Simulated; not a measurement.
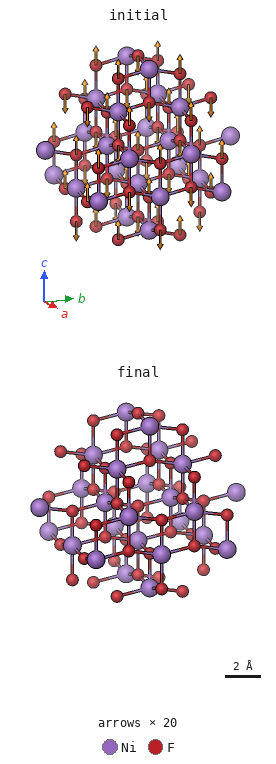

The structure of a crystal of NiF2 (built on the anatase_141 type) (coarse preliminary run) before (top) and after (bottom) a relaxation, at one scale. The orange arrows give the displacements (the part carried along by the change of the cell is left out), 20 times their true length.

The picture is a ball-and-stick view of the atoms within 5.8 Å of the atom that moves most (axes of the conventional cell (2 times the calculation's cell)), seen slightly off an axis. Lengths and directions refer to the drawn axes.

Case: anatase type (I4_1/amd, No. 141).

All numbers below come from DFT PBE, scalar-relativistic, plane waves, PAW.

The input:
```yaml
crystal:
  lattice:
    - [-1.8876744477, 1.8876744477, 4.7448704611]
    - [1.8876744477, -1.8876744477, 4.7448704611]
    - [1.8876744477, 1.8876744477, -4.7448704611]
  atoms:
    - { symbol: Ni, position: [0.0, 0.0, 0.0], spin: 1.81 }
    - { symbol: Ni, position: [0.75, 0.25, 0.5], spin: 1.81 }
    - { symbol: F, position: [0.2066, 0.2066, 0.0], spin: 0.15 }
    - { symbol: F, position: [0.9566, 0.4566, 0.5], spin: 0.15 }
    - { symbol: F, position: [0.5434, 0.0434, 0.5], spin: 0.15 }
    - { symbol: F, position: [0.7934, 0.7934, 0.0], spin: 0.15 }
basis:
  ecutwfc: 420
kpoints:
  mp_grid: { grid: [6, 6, 6] }
hamiltonian:
  xc: pbe
scf:
  occupations: { method: gaussian, width: 0.1 }
  lower_state_search: "off"
output:
  forces: true
  stress: true
  eigenvalues: true
  populations: true
magnetization:
  spin_polarized: true
relax:
  adjacent_minimum: "off"
  f_tol: 0.04
  max_steps: 70
  cell: { stress_tol: 0.4 }
```

Launched with:
```bash
dft run input.yaml --threads 1 --pin off --max-ram 2560MiB --backend cpu --events-out ev --progress --plain --runs-dir out
```

Question: What changed between the two?

Answer: The largest moves relative to the cell, 0.060 Å, are those of F3, F4, F5 and F6. F3 goes along +c. Ni stays in place. Cell: a = b 3.775 → 4.009 Å (+6.2 %), c 9.490 → 9.525 Å (+0.4 %). Volume +13.2 %. Near-neighbour distances that change, for instance: Ni1–F4 1.932 → 2.035 Å, Ni1–F3 1.961 → 2.028 Å. Among the angles between lasting bonds that change: F4–Ni1–F4 155.4° → 160.0°, Ni1–F4–Ni1 155.4° → 160.0°, F3–Ni1–F5 77.7° → 80.0°. The space group stays I4_1/amd (No. 141). After 4 accepted moves (6 points after the start) the energy has fallen by 98.7 meV per atom. Largest force component: 0.74 eV/Å at the start, 0.033 eV/Å at the end. Pressure: 19.29 GPa at the start and 0.28 GPa at the end. The SCF was repeated twice at an unchanged geometry on a basis and grid sized afresh for the cell, which shifted the energy by 13.0 meV per atom at most.

Run time: the PBE cell relaxation behind this (6 atoms in its input) took 42 s (wall time) on one thread of Intel Xeon 6975P-C (Granite Rapids), with a peak memory of 0.49 GiB. The host was shared, so the time is rough. The program was a development build.
